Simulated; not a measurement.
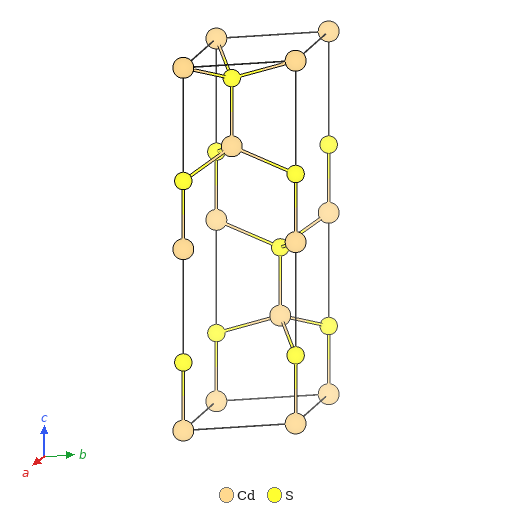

System: CdS, space group P6_3mc (No. 186) (cell built by us, not taken from a database). The picture shows the conventional cell.

Input of the run:
```
crystal:
  lattice:
    - [4.1225085631, 0.0, 0.0]
    - [-2.0612542816, 3.570197143, 0.0]
    - [0.0, 0.0, 13.4361438148]
  atoms:
    - { symbol: Cd, position: [0.0, 0.0, -0.000292427] }
    - { symbol: Cd, position: [0.3333333333, 0.6666666667, 0.2498933226] }
    - { symbol: Cd, position: [0.0, 0.0, 0.499707573] }
    - { symbol: Cd, position: [0.6666666667, 0.3333333333, 0.7498933226] }
    - { symbol: S, position: [0.0, 0.0, 0.1876017999] }
    - { symbol: S, position: [0.3333333333, 0.6666666667, 0.4377973046] }
    - { symbol: S, position: [0.0, 0.0, 0.6876017999] }
    - { symbol: S, position: [0.6666666667, 0.3333333333, 0.9377973046] }
kpoints:
  mp_grid: { grid: [6, 6, 2] }
hamiltonian:
  xc: pbesol
scf:
  occupations: { method: fixed }
phonons:
  method: dfpt
  dielectric: true
  qpoints: [[0, 0, 0]]
  rigid_motions: translations
```

Command:
```bash
dft run input.yaml --threads 4 --pin off --max-ram 7372MiB --backend cpu --events-out ev --progress --plain --runs-dir out
```

How it was computed, with an electronic-structure code: perturbation theory at the zone centre of a relaxed insulator, optical modes (intensities summed over a level), dielectric tensors and Born charges, a negative frequency is imaginary, spin-unpolarised plane waves. Level: PBEsol.

```tsv
setting	value
periodic directions	3
potentials	PAW
wave cutoff	420 eV
k mesh	6×6×2
```

Predict the infrared spectrum of the zone-centre phonons.

The strongest infrared line is at 234.0 cm⁻¹, followed by 230.5 (52 % of it).

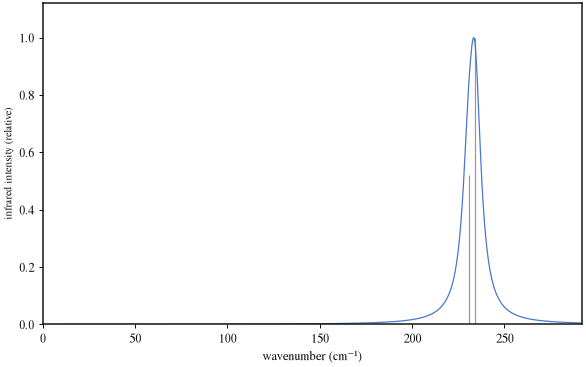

Lines are broadened by Lorentzians of 8 cm⁻¹ full width; the spectrum is scaled to its strongest line. These are zero-field (TO) frequencies; inactive modes don't show.

Caveats: response not fully shown to be converged on the k mesh.

Run time: the PBEsol phonon run behind this took 5.9 min on 4 threads of AMD EPYC 7R43 (Zen 3), with a peak memory of 4.6 GiB. The host was shared, so the time is rough. The program was a development build.
